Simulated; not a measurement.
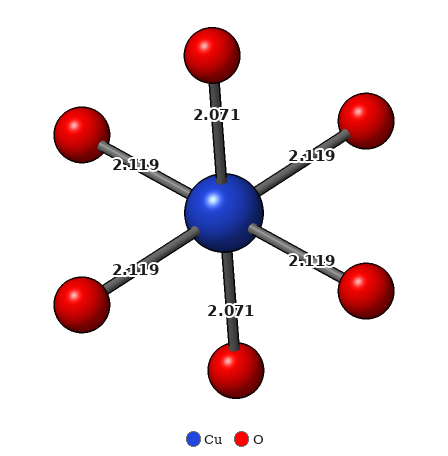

The surroundings of site Cu1 (at 0.000, 0.000, 0.000) in CuO (I4/mmm), with bond lengths in Å.

Source of the atomic positions: the geometry relaxed with the program, DFT, PAW plane waves, r2scan; the starting structure was generated, so it need not be a known form of this composition.

```
Cu O
1.0
     2.99733    0.00000    0.00000
     0.00000    2.99733    0.00000
     0.00000    0.00000    4.14162
Cu O
2 2
Direct
  0.00000 0.00000 0.00000
  0.50000 0.50000 0.50000
  0.00000 0.00000 0.50000
  0.50000 0.50000 0.00000
```

Bond valence s = exp((R0 − d)/b), R0 fitted to published crystal structures with b = 0.37 Å; R0 in Å: Cu+–O 1.566; Cu2+–O 1.664.

### Which oxidation state of Cu do these bonds support?

With the Cu+ parameters the computed sum is 2 × 0.255 + 4 × 0.224 = 1.41. With the Cu2+ parameters the computed sum is 2 × 0.333 + 4 × 0.292 = 1.84. The sum matches its own assumption best for Cu2+, which also balances the formula's charge.

### And over the whole structure?

```tsv
site	x, y, z	formal valence	bond-valence sum	difference
Cu1	0.000, 0.000, 0.000	+2	1.88	-0.12
O1	0.000, 0.000, 0.500	−2	1.88	-0.12
```

These sums include all anions within 5 Å. The global instability index (root mean square of the differences over all atoms) is 0.12 v.u.: moderate strain, common in real structures.

Timing: the run behind this (4 atoms in its input) took 55 s of wall time on 2 threads (processor not recorded). Launch command: `dft run input.yaml --threads 2 --pin off --max-ram 4096MiB --backend cpu --events-out ev --progress --plain --runs-dir out`. The program was a development build.
